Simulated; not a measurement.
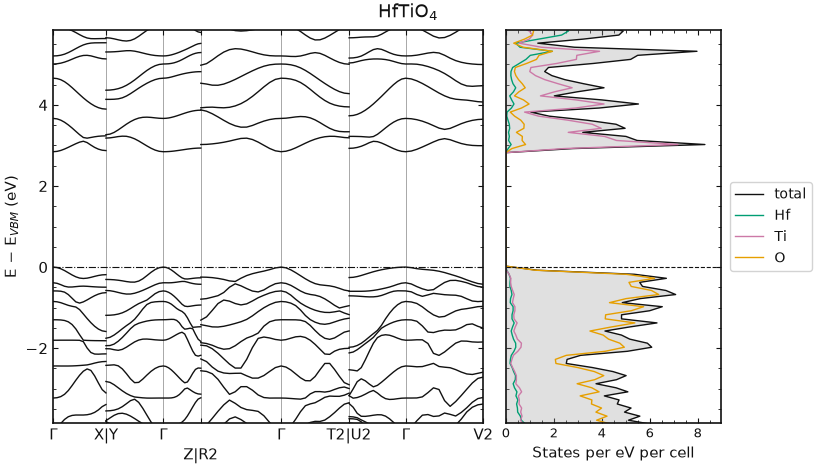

Band structure and density of states of HfTiO$_{4}$, space group P1 (No. 1), 6 atoms in the cell. Level of theory: DFT PBEsol, scalar-relativistic, plane waves, PAW, no spin polarisation, 8×6×6 k mesh, 420 eV cutoff, Gaussian smearing of 0.02 eV. Energies are counted from the top of the valence band. The partial curves are projected on Löwdin-orthogonalised atomic shells.

The material is gapped. The gap along this path is 2.85 eV and direct: both edges lie at Γ. The top valence level at Γ is a single band, not degenerate (spin aside). The top valence band spans 0.6 eV and the lowest conduction band 0.4 eV. The direct gaps are 2.85 eV at Γ and 3.42 eV at V2.

The structure is an invented one, so it need not be a known or stable phase. The cell is at −7 GPa in this functional. Spin-orbit coupling is left out, which matters for Hf.

Timing: the PBEsol single point behind this (6 atoms in its input) took 2.3 min on one thread of Intel Xeon 6975P-C (Granite Rapids), with a peak memory of 1 GiB. The host was shared, so the time is rough. The program was a development build.
